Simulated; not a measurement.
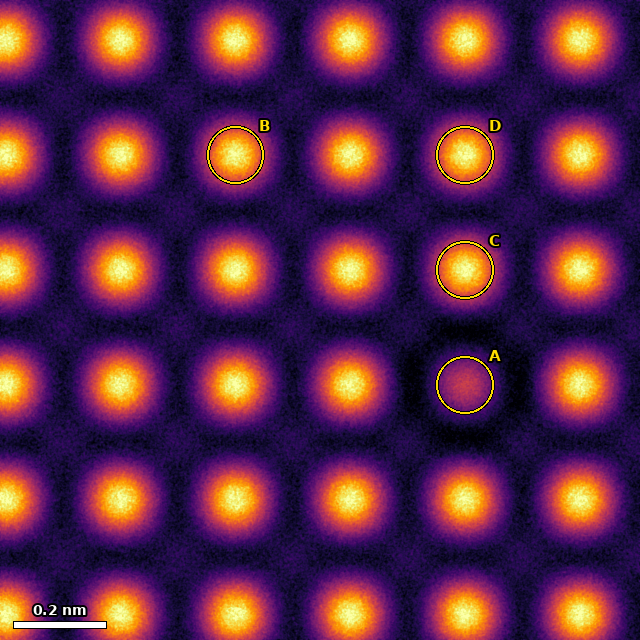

Z-contrast image of ZrO$_{2}$ (Fm-3m, No. 225) along [001]. Simulation: incoherent imaging, intensity Z^1.7 per atom, probe width 1.17 Å, thin sample. The probe carries 25 % of its weight in a tail 2.5 times as wide. The display is stretched by a gamma of 0.8; percentages refer to the linear signal. Shot noise was added.

The sample is 2 repeats (10.1 Å) thick. One point defect was put into the perfect crystal, without relaxing the atoms around it. Brightness is counted from the darkest point of the image. Host structure: the geometry relaxed with the program, DFT LDA, scalar-relativistic, plane waves, PAW; the starting structure was generated, so it need not be a known form of this composition.

### Which ringed column holds the defect, and does it scatter more or less than its equals?

A; it scatters less. The column holds 2 atoms (Zr) through the sample, and one Zr atom is missing, so its peak drops to about 40 % of that of its equals.

The LDA elastic-constant run behind this (3 atoms in its input) took 29 s of wall time on one thread (processor not recorded). The command was `dft run input.yaml --threads 1 --pin off --max-ram 1228MiB --backend cpu --events-out ev --progress --plain --runs-dir out`. The program was a development build.
